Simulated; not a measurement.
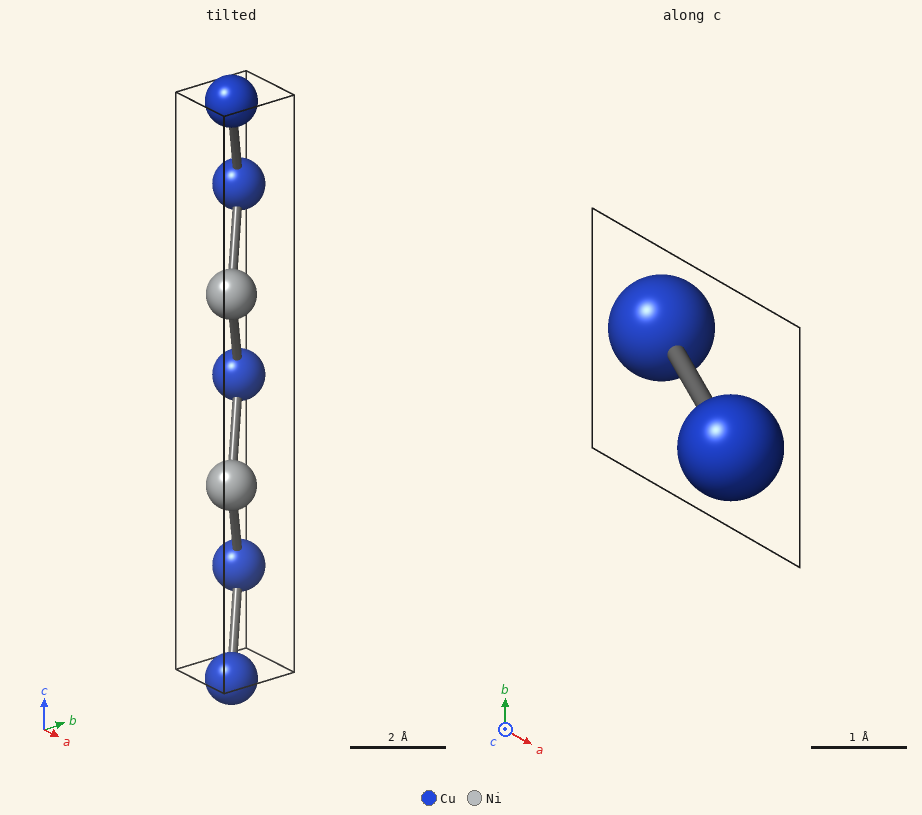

We look at a ball-and-stick model of the crystal slightly off an axis and along the c axis. The lines enclose the conventional unit cell; boundary atoms appear with their images. Cell: a = 2.52 Å, b = 2.52 Å, c = 12.55 Å, α = 90.00°, β = 90.00°, γ = 120.00°.

Provenance: a structure type filled with these elements by a generator (whether the compound takes this form wasn't checked). Earlier steps of the study, as a rule a relaxation of our own, may have changed the cell and positions, so they can lie some per cent off the listed ones. It was run through an electronic-structure code as a DFT input.

Question: Describe the arrangement of the atoms.

Answer: The formula is Cu₂Ni. The lattice is primitive hexagonal and the space group P-6m2 (No. 187). Content of the cell: 4 Cu, 2 Ni (Z = 2). Each Ni has six Cu and six Ni in an anticuboctahedral arrangement (about 2.5 Å to Cu, 2.5 Å to Ni). Cu takes three kinds of site: 2h with nine Cu and three Ni in an anticuboctahedral arrangement (about 2.5 to 2.6 Å to Cu, 2.5 Å to Ni); 1d with six Cu and six Ni in an anticuboctahedral arrangement (about 2.5 Å to Cu, 2.5 Å to Ni); 1e with twelve Cu in an anticuboctahedral arrangement at about 2.5 to 2.6 Å. The bonds build a three-dimensional framework.

The numbers come from an electronic-structure code, DFT PBE, scalar-relativistic, plane waves, PAW, using a basis cut at 420 eV, an 18×18×4 k-point grid, Gaussian smearing of 0.1 eV, no spin polarisation (a spin-restricted run, not always the ground state).

Question: Classify it as metallic or gapped, with the value.

Answer: No gap: in this calculation bands cross the Fermi level.

Question: What charge does Bader's analysis assign to each element?

Answer: Cu +0.01 to +0.04 e; Ni -0.05 e.

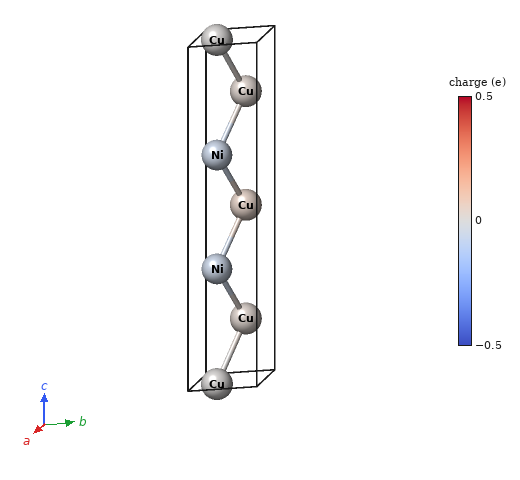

The atoms coloured by those charges. The run's cell of 6 atoms is drawn.

Question: Is the structure relaxed at this level of theory?

Answer: Yes. All forces vanish to within 0.01 eV/Å. The pressure is 0.0 GPa, close to zero.
